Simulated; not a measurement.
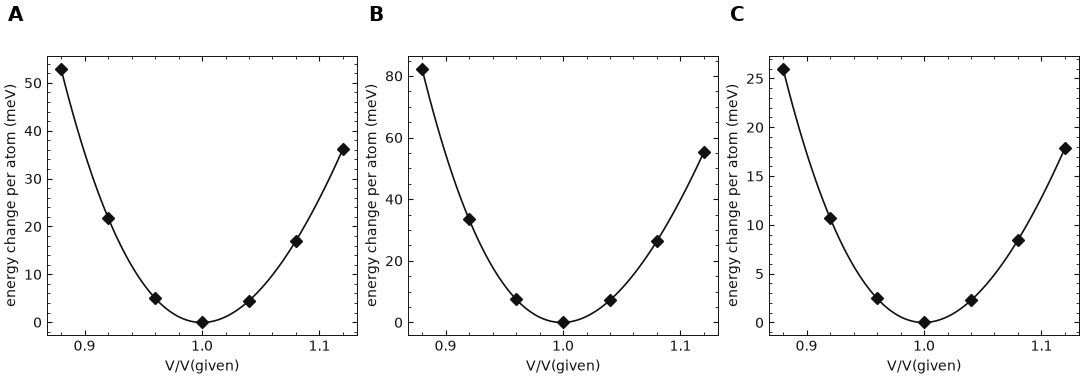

Each panel shows the energy change per atom against V/V(given) for one of these solids: Mg, Fd-3m (No. 227), 38.9 Å³/atom; P, Fd-3m (No. 227), 19.4 Å³/atom; Si, P6/mmm (No. 191), 14.4 Å³/atom.

How it was computed, with an electronic-structure code: plane-wave DFT, scalar-relativistic PAW made under PBE with cores redone for the functional, no dispersion; the given relaxed cell is scaled uniformly, energy at zero smearing counts from the unscaled cell, pressure at the given Fermi-Dirac smearing is positive in compression. Level: PBEsol, no spin polarisation.

> Which panel belongs to which solid?

A is P (energy change per atom from 0.00 meV to 52.99 meV, V0 19.4 Å³/atom, B0 49.8 GPa); B is Si (energy change per atom from 0.00 meV to 82.39 meV, V0 14.42 Å³/atom, B0 103 GPa); C is Mg (energy change per atom from 0.00 meV to 26.01 meV, V0 38.85 Å³/atom, B0 12.2 GPa).

Cost: 21 timed runs behind this (PBEsol equation of state; inputs of 2 to 3 atoms) took 1 to 3.1 s of wall time each (median 1.7 s), on 2 threads of Arm Neoverse V1 (where recorded). Some hosts were shared with other jobs. The program was a development build.
